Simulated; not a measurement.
**EuO: geometry relaxation (part 1 of 2)**

- system: EuO (Fm-3m, 2 atoms in the cell)
- method: DFT PBE+U, scalar-relativistic, plane waves, PAW, Ueff = 5 eV on Eu f, spin-polarised

The structure was built on a prototype by a generator; it need not be a known phase. Figures and captions count atoms from 1; the log counts them from 0 in places.

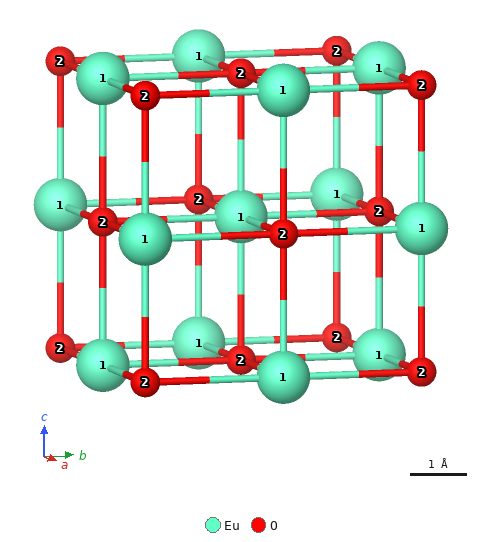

The structure as given in the input (ball-and-stick view of the cell 4 times as large as that of the calculation, set on its symmetry axes, seen slightly off an axis; atoms are numbered from 1 in the order of the input). An atom can appear more than once, as a periodic image. Near neighbours in the periodic cell (some may lie outside the picture): Eu has 6 O at 2.58 Å; O has 6 Eu at 2.58 Å.

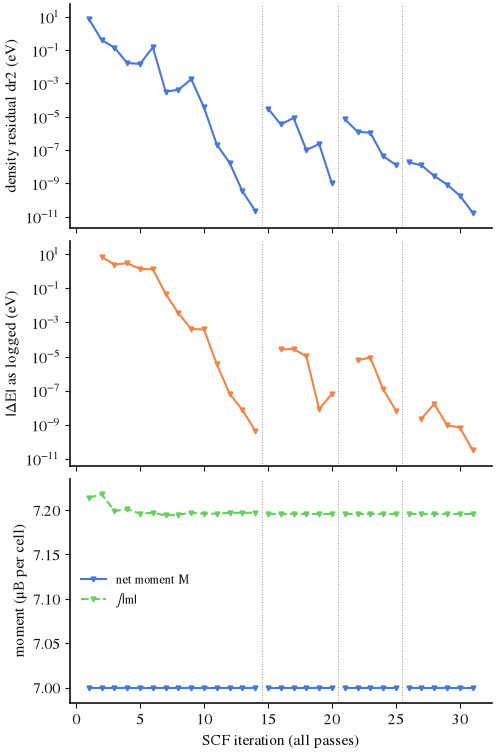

Convergence of the self-consistent field: density residual dr2, size of the energy change and magnetic moment against the SCF iteration. The dotted lines part the SCF passes of the relaxation: geometry steps, rejected trials and re-solves on a re-selected basis. The passes take 14, 6, 5 and 6 iterations. The net moment stays at 7.0 μB per cell.

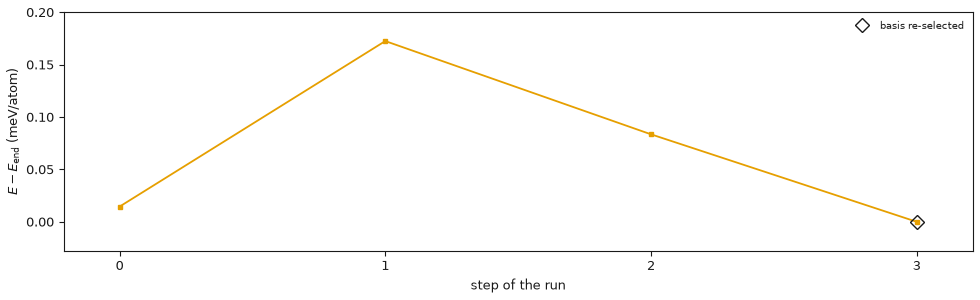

Progress of the relaxation, step by step (the first geometry is step 0 here and step 1 in the log). No atom moves by more than 0.005 Å relative to the cell. The volume changes by +0.2 %, with a = b = c 5.161 → 5.164 Å (+0.1 %). The space group stays Fm-3m (No. 225). Over 2 geometry steps the energy rises by 0.1 meV per atom. All forces vanish by symmetry, so only the cell relaxes. The pressure goes from 0.15 to 0.01 GPa. A last SCF at the same geometry on a re-selected plane-wave basis shifts the energy by −0.1 meV per atom.

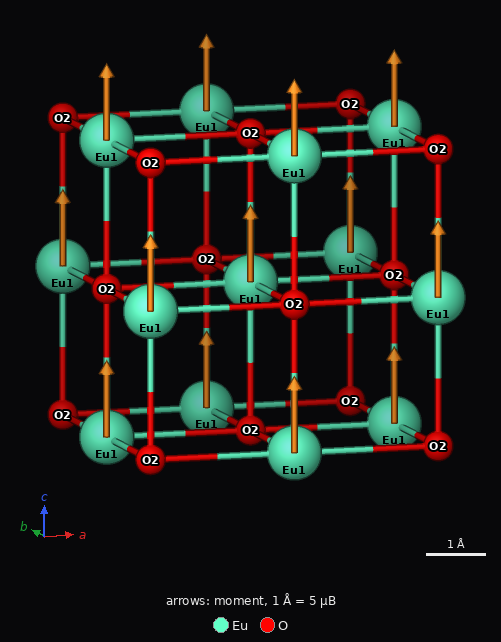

Magnetic moments of the sites as orange arrows (ball-and-stick view of the cell 4 times as large as that of the calculation, set on its symmetry axes, seen slightly off an axis; atoms are numbered from 1 in the order of the input); small moments hardly show. The run is collinear, so the axis drawn is arbitrary. Site moments: Eu1 (6.75 μB); O2 (−0.09 μB). They are counted near the atoms and needn't add up to the moment of the cell.

The input that produced these results follows, with the program's output.

## Input
```yaml
crystal:
  lattice:
    - [0.0, 2.58049672, 2.58049672]
    - [2.58049672, 0.0, 2.58049672]
    - [2.58049672, 2.58049672, 0.0]
  atoms:
    - { symbol: Eu, position: [0.5, 0.5, 0.5], spin: 7.42 }
    - { symbol: O, position: [0.0, 0.0, 0.0] }
basis:
  ecutwfc: 420
kpoints:
  mp_grid: { grid: [10, 10, 10] }
hamiltonian:
  xc: pbe
  hubbard: { sites: [{ species: Eu, l: f, u_eff: 5.0 }] }
scf:
  occupations: { method: gaussian, width: 0.05 }
  lower_state_search: "off"
output:
  forces: true
  stress: true
  eigenvalues: true
  populations: true
  hubbard: { sites: [{ species: Eu, l: f }] }
magnetization:
  spin_polarized: true
relax:
  adjacent_minimum: "off"
  f_tol: 0.005
  max_steps: 80
  cell: { stress_tol: 0.05 }
```

Launched with:
```bash
dft run input.yaml --threads 8 --pin off --max-ram 14336MiB --backend cpu --events-out ev --progress --plain --runs-dir out
```

## Output
```
Eu: projections on atomic orbitals take those of the free atom [Kr 4d10] 4f7 5s2 5p6 5d0 6s2, of charge +0.00 (hamiltonian.pseudopotentials.projection_atoms); the dataset's partial waves leave at most 1.0e-3 of an orbital's norm unspanned inside its sphere
O: projections on atomic orbitals take those of the free atom [He] 2s2 2p4, of charge +0.00 (hamiltonian.pseudopotentials.projection_atoms); the dataset's partial waves leave at most 1.9e-8 of an orbital's norm unspanned inside its sphere
Engine: dft, aarch64-unknown-linux-gnu
Pseudopotentials: kind: paw
Pseudopotential: Eu, paw, valence charge 17, recommended cutoff 420 eV (normal), Eu.paw
Pseudopotential: O, paw, valence charge 6, recommended cutoff 420 eV (normal), O.paw
Functional definition: PBE
  parameter kappa = 0.804
  parameter beta = 0.06672455060314922
  exchange = pbe_x(kappa = kappa, mu = beta*pi^2/3)
  correlation = pbe_c(beta = beta)
Crystal: 2 atoms, lattice volume = 34.367 Å³
Basis set: ecut = 420 eV, 645 PW (Γ), exchange–correlation on 50×50×50 points (8 copies of the dense FFT grid, shifted against one another)
Bands: 20, of which v1, the nominal top of the filled ones, is band 12 counted from 1 (11 counted from 0)
Symmetry: 48 space group operations
Space group: Fm-3m (ITA 225), of the structure as read, at distance tolerance 3.3e-5 Å
Magnetic group: BNS 225.116 (UNI 1618), of the structure as read, at distance tolerance 3.3e-5 Å
k-points: 47 of 1000
Non-local potential: Eu, projectors of the file, l = 0: 3, l = 1: 2, l = 2: 2, l = 3: 3
Non-local potential: O, projectors of the file, l = 0: 2, l = 1: 2, l = 2: 1
PAW form: soft (Blöchl's): semilocal exchange-correlation on the pseudo side does not see the compensation charge
PAW one-centre angular grid: Eu, 590 points (default); XC on 64 Gauss nodes
PAW one-centre angular grid: O, 110 points (default); XC on 64 Gauss nodes
Initial density: superposition of atomic densities (chi_scale 0.1, normalization cell)
Starting moments: Σ|m| = 7.42 μB on 1 of 2 sites
Initial wavefunctions: pseudopotential atomic-orbital guess
Functional: x = pbe(κ = 0.804, μ = 0.2195149727645171), c = pbe(β = 0.06672455060314922)
SCF iter   1: F=—  HF=-9335.704015 eV  |F-HF|=—  |Δ(HF+E_count)|=         —  Δρ=3.35e-1 (↑3.35e-1 ↓2.62e-1)  dr2=7.18e0  dr2_m=2.68e1  M=7.000 μB ∫|m|=7.214 μB  β_m=1.00  ethr=3.10e-3  ⟨swp⟩=5.6  Hψ=7594  notcnv=0
preconditioner: auto → none  [insulator: Δε(μ)=1.621 eV  Ē_g=14.922 eV  σ=0.050 eV  W_gap=1.00  n_scr=14 (ndim 8)  ℏωp=29.0 eV  f_vac=0.000  D(μ)=0.00/eV (n_scr^D=0)  ε∞_Penn≈4.8]
SCF iter   2: F=—  HF=-9328.585588 eV  |F-HF|=—  |Δ(HF+E_count)|=    7.12e0  Δρ=4.99e-2 (↑4.99e-2 ↓3.10e-2)  dr2=4.03e-1  dr2_m=3.66e-1  M=7.000 μB ∫|m|=7.218 μB  β_m=1.00  ethr=3.10e-3  ⟨swp⟩=3.1  Hψ=5403  notcnv=0  defer=109
SCF iter   3: F=—  HF=-9331.013121 eV  |F-HF|=—  |Δ(HF+E_count)|=    2.43e0  Δρ=1.67e-2 (↑1.67e-2 ↓1.08e-2)  dr2=1.41e-1  dr2_m=1.28e-2  M=7.000 μB ∫|m|=7.199 μB  β_m=1.00  ethr=1.75e-3  ⟨swp⟩=3.4  Hψ=3774  notcnv=0  defer=108
SCF iter   4: F=—  HF=-9333.996427 eV  |F-HF|=—  |Δ(HF+E_count)|=    2.98e0  Δρ=7.50e-3 (↑7.37e-3 ↓7.50e-3)  dr2=1.68e-2  dr2_m=8.82e-3  M=7.000 μB ∫|m|=7.201 μB  β_m=0.30  ethr=6.12e-4  ⟨swp⟩=2.9  Hψ=4029  notcnv=0  defer=114
Mixer restart at iter 4: flushing history
spin-set hold released at iteration 4 (site moments contracting): the magnetisation degrees of freedom join the quasi-Newton model from the next iteration; the mixer history was flushed
SCF iter   5: F=—  HF=-9335.344897 eV  |F-HF|=—  |Δ(HF+E_count)|=    1.35e0  Δρ=8.13e-3 (↑4.87e-3 ↓8.13e-3)  dr2=1.49e-2  dr2_m=8.84e-3  M=7.000 μB ∫|m|=7.196 μB  β_m=0.65  ethr=7.29e-5  ⟨swp⟩=2.5  Hψ=3865  notcnv=0  defer=113
SCF iter   6: F=—  HF=-9336.640410 eV  |F-HF|=—  |Δ(HF+E_count)|=    1.30e0  Δρ=2.15e-2 (↑2.15e-2 ↓6.02e-3)  dr2=1.48e-1  dr2_m=3.45e-2  M=7.000 μB ∫|m|=7.197 μB  β_m=0.48  ethr=6.46e-5  ⟨swp⟩=4.4  Hψ=6092  notcnv=0  defer=137
SCF iter   7: F=—  HF=-9336.593396 eV  |F-HF|=—  |Δ(HF+E_count)|=   4.70e-2  Δρ=3.49e-3 (↑3.49e-3 ↓2.77e-3)  dr2=3.25e-4  dr2_m=3.02e-3  M=7.000 μB ∫|m|=7.194 μB  β_m=0.66  ethr=6.46e-5  ⟨swp⟩=3.3  Hψ=4726  notcnv=0  defer=139
SCF iter   8: F=—  HF=-9336.596822 eV  |F-HF|=—  |Δ(HF+E_count)|=   3.43e-3  Δρ=1.44e-3 (↑1.44e-3 ↓1.00e-3)  dr2=4.14e-4  dr2_m=3.88e-4  M=7.000 μB ∫|m|=7.195 μB  β_m=0.71  ethr=1.42e-6  ⟨swp⟩=2.4  Hψ=3463  notcnv=0  defer=135
SCF iter   9: F=—  HF=-9336.597233 eV  |F-HF|=—  |Δ(HF+E_count)|=   4.12e-4  Δρ=1.25e-3 (↑1.25e-3 ↓1.09e-3)  dr2=1.81e-3  dr2_m=6.95e-6  M=7.000 μB ∫|m|=7.197 μB  β_m=0.48  ethr=1.42e-6  ⟨swp⟩=2.9  Hψ=3445  notcnv=0  defer=134
SCF iter  10: F=—  HF=-9336.596847 eV  |F-HF|=—  |Δ(HF+E_count)|=   3.86e-4  Δρ=1.92e-4 (↑1.84e-4 ↓1.92e-4)  dr2=3.60e-5  dr2_m=2.30e-6  M=7.000 μB ∫|m|=7.196 μB  β_m=0.68  ethr=1.42e-6  ⟨swp⟩=2.2  Hψ=3117  notcnv=0  defer=132
SCF iter  11: F=—  HF=-9336.596844 eV  |F-HF|=—  |Δ(HF+E_count)|=   3.51e-6  Δρ=3.24e-5 (↑3.24e-5 ↓1.54e-5)  dr2=2.09e-7  dr2_m=1.14e-7  M=7.000 μB ∫|m|=7.196 μB  β_m=0.84  ethr=1.57e-7  ⟨swp⟩=2.6  Hψ=2811  notcnv=0  defer=132
iter 12 did not close the SCF: its close was put off until two iterations running show no level that it waits for move by more than its bar (scf_convergence_deferred on its scf_iter line)
SCF iter  12: F=-9336.596844 eV  HF=-9336.596844 eV  |F-HF|=6.37e-9  |Δ(HF+E_count)|=   6.62e-8  Δρ=9.10e-6 (↑9.10e-6 ↓3.57e-6)  dr2=1.73e-8  dr2_m=1.11e-8  M=7.000 μB ∫|m|=7.197 μB  β_m=0.92  ethr=4.35e-10  ⟨swp⟩=11.6  Hψ=9934  notcnv=0
iter 13 did not close the SCF: its close was put off until two iterations running show no level that it waits for move by more than its bar (scf_convergence_deferred on its scf_iter line)
SCF iter  13: F=-9336.596844 eV  HF=-9336.596844 eV  |F-HF|=1.00e-10  |Δ(HF+E_count)|=   7.26e-9  Δρ=1.92e-6 (↑1.92e-6 ↓1.16e-6)  dr2=3.37e-10  dr2_m=6.98e-10  M=7.000 μB ∫|m|=7.197 μB  β_m=0.96  ethr=7.50e-11  ⟨swp⟩=2.4  Hψ=5765  notcnv=0
SCF iter  14: F=-9336.596844 eV  HF=-9336.596844 eV  |F-HF|=2.36e-11  |Δ(HF+E_count)|=  4.57e-10  Δρ=2.82e-7 (↑2.82e-7 ↓1.32e-7)  dr2=2.30e-11  dr2_m=8.73e-12  M=7.000 μB ∫|m|=7.197 μB  ethr=1.46e-12  ⟨swp⟩=1.5  Hψ=5259  notcnv=0
SCF 1 converged in 14 iterations: F = -9336.596844 eV  dr2 = 2.30e-11
  greatest PAW one-centre occupation: 1.000 electrons in one spin orbital (limit 2), on the Eu atom at site 0 (counted from 0), in its partial waves of l = 0
relax step   1: F+E_penalty+E_count = -9336.59684399 eV  Δ(F+E_penalty+E_count) = +0.000e0 eV  max|allowed force component| = 1.417e-29 eV/Å  Δτ_max = 0.0000 Å  P = +0.150 GPa  Ω = 34.367 Å³  (14 SCF iters, dr2 threshold 1.00e-7 eV, accepted)
Crystal: 2 atoms, lattice volume = 34.480 Å³
Initial density: handed on by an earlier stage of this run
Starting moments: Σ|m| = 7.42 μB on 1 of 2 sites; this step starts from the density that it was given
Initial wavefunctions: those handed on with the density
iter 1 solved again at ethr=1.49e-7 eV; its pass at ethr=3.10e-3 eV (dr2=3.42e-5 eV) is discarded
SCF iter   1: F=—  HF=-9336.596464 eV  |F-HF|=—  |Δ(HF+E_count)|=         —  Δρ=5.78e-4 (↑5.33e-4 ↓5.78e-4)  dr2=3.13e-5  dr2_m=9.03e-5  M=7.000 μB ∫|m|=7.196 μB  β_m=0.30  ethr=1.49e-7  ⟨swp⟩=2.0  Hψ=10247  notcnv=0
preconditioner: auto → none  [insulator: Δε(μ)=0.053 eV  Ē_g=14.817 eV  σ=0.050 eV  W_gap=0.55  n_scr=14 (ndim 8)  ℏωp=29.0 eV  f_vac=0.000  D(μ)=0.05/eV (n_scr^D=0)  ε∞_Penn≈4.8]
SCF iter   2: F=—  HF=-9336.596490 eV  |F-HF|=—  |Δ(HF+E_count)|=   2.59e-5  Δρ=4.50e-4 (↑4.50e-4 ↓3.94e-4)  dr2=3.46e-6  dr2_m=5.53e-5  M=7.000 μB ∫|m|=7.196 μB  β_m=0.45  ethr=1.36e-7  ⟨swp⟩=2.3  Hψ=2783  notcnv=0
SCF iter   3: F=—  HF=-9336.596518 eV  |F-HF|=—  |Δ(HF+E_count)|=   2.79e-5  Δρ=2.46e-4 (↑2.00e-4 ↓2.46e-4)  dr2=8.49e-6  dr2_m=1.39e-5  M=7.000 μB ∫|m|=7.196 μB  β_m=0.55  ethr=1.51e-8  ⟨swp⟩=2.0  Hψ=2965  notcnv=0
SCF iter   4: F=—  HF=-9336.596528 eV  |F-HF|=—  |Δ(HF+E_count)|=   1.01e-5  Δρ=3.13e-5 (↑3.13e-5 ↓1.40e-5)  dr2=1.00e-7  dr2_m=1.45e-7  M=7.000 μB ∫|m|=7.196 μB  β_m=0.64  ethr=1.51e-8  ⟨swp⟩=2.0  Hψ=2961  notcnv=0
SCF iter   5: F=—  HF=-9336.596528 eV  |F-HF|=—  |Δ(HF+E_count)|=   7.96e-9  Δρ=1.73e-5 (↑1.73e-5 ↓1.44e-5)  dr2=2.32e-7  dr2_m=1.68e-8  M=7.000 μB ∫|m|=7.196 μB  β_m=0.56  ethr=2.45e-10  ⟨swp⟩=6.4  Hψ=8837  notcnv=0
SCF iter   6: F=-9336.596528 eV  HF=-9336.596528 eV  |F-HF|=9.09e-12  |Δ(HF+E_count)|=   6.69e-8  Δρ=2.57e-6 (↑2.57e-6 ↓1.66e-6)  dr2=9.84e-10  dr2_m=1.22e-9  M=7.000 μB ∫|m|=7.196 μB  ethr=2.45e-10  ⟨swp⟩=3.1  Hψ=7064  notcnv=0
SCF 2 converged in 6 iterations: F = -9336.596528 eV  dr2 = 9.84e-10
```

Timing: the PBE+U cell relaxation behind this (2 atoms in its input) needed 3.5 s of wall time on 8 threads of Arm Neoverse V2, with a peak memory of 0.4 GiB. The host was shared, so the time is rough. The program was a development build.
